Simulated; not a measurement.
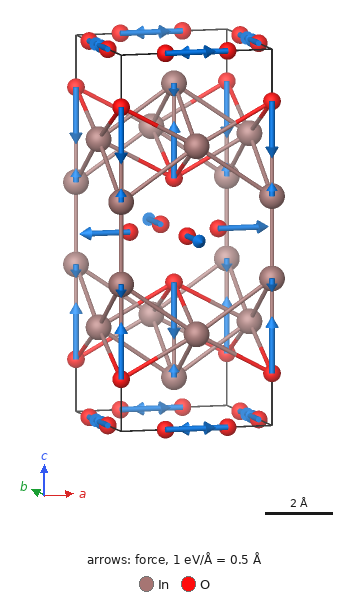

Starting geometry of solid In2O3 (built on the K2Ga3-139 type type) with the computed forces as blue arrows. A ball-and-stick model of the conventional cell (2 times the calculation's cell), seen slightly off an axis. Lengths and directions refer to the drawn axes.

Method: DFT, PBEsol, plane waves, PAW.

The input:
```yaml
crystal:
  lattice:
    - [-2.36877125, 2.36877125, 5.71046349]
    - [2.36877125, -2.36877125, 5.71046349]
    - [2.36877125, 2.36877125, -5.71046349]
  atoms:
    - { symbol: In, position: [0.39056346, 0.39056346, 0.0] }
    - { symbol: In, position: [0.75, 0.25, 0.5] }
    - { symbol: In, position: [0.60943654, 0.60943654, 0.0] }
    - { symbol: In, position: [0.25, 0.75, 0.5] }
    - { symbol: O, position: [0.29446598, 0.0, 0.29446598] }
    - { symbol: O, position: [0.13855778, 0.13855778, 0.0] }
    - { symbol: O, position: [0.0, 0.29446598, 0.29446598] }
    - { symbol: O, position: [0.70553402, 0.0, 0.70553402] }
    - { symbol: O, position: [0.86144222, 0.86144222, 0.0] }
    - { symbol: O, position: [0.0, 0.70553402, 0.70553402] }
kpoints:
  mp_grid: { grid: [6, 6, 6] }
hamiltonian:
  xc: pbesol
scf:
  occupations: { method: fermi_dirac, width: 0.03 }
relax:
  f_tol: 0.01
  cell: {}
  max_steps: 120
```

Launched with:
```bash
dft run input.yaml --threads 4 --pin off --max-ram 4608MiB --backend cpu --events-out ev --progress --plain --runs-dir out
```

Is this structure relaxed? If not, where do the atoms go?

Answer. It isn't relaxed: the largest force vector, on O atoms, is 3.48 eV/Å. The final displacements follow the starting forces only in part (cosine between the two patterns 0.69). The largest moves relative to the cell, 2.61 Å, are those of O6 and O9. O9 goes along −c. Largest moves by element: O 2.61 Å, In 0.51 Å. The volume changes by +53.4 %, with a = b 4.738 → 4.917 Å (+3.8 %), c 11.421 → 16.270 Å (+42.5 %). Near-neighbour distances that change, for instance: In1–O6 2.878 → 1.994 Å, In1–In2 2.862 → 3.722 Å, O5–O8 1.947 → 1.354 Å, In2–O6 2.689 → 2.585 Å. New near contacts form: O5–O8 (1.95 → 1.35 Å), O7–O10 (1.95 → 1.35 Å). Near contacts open: In1–In2 (2.86 → 3.72 Å), In1–In4 (2.86 → 3.72 Å), In2–In3 (2.86 → 3.72 Å), In3–In4 (2.86 → 3.72 Å). The space group stays I4/mmm (No. 139). After 29 accepted moves (35 points after the start) the energy has fallen by 1024 meV per atom. Largest force component: 3.5 eV/Å at the start, 0.0036 eV/Å at the end. The pressure goes from 11.79 to 0.00 GPa. The line search rejected the trial step at point 4 of the run, counted from 0. The SCF was repeated 5 times at an unchanged geometry on a basis and grid sized afresh for the cell, which shifted the energy by 45.0 meV per atom at most.

The PBEsol relaxation behind this (10 atoms in its input) took 51 s on 4 threads of AMD EPYC 9R45 (Zen 5), with a peak memory of 0.88 GiB. The host was shared with other jobs. The program was a development build.
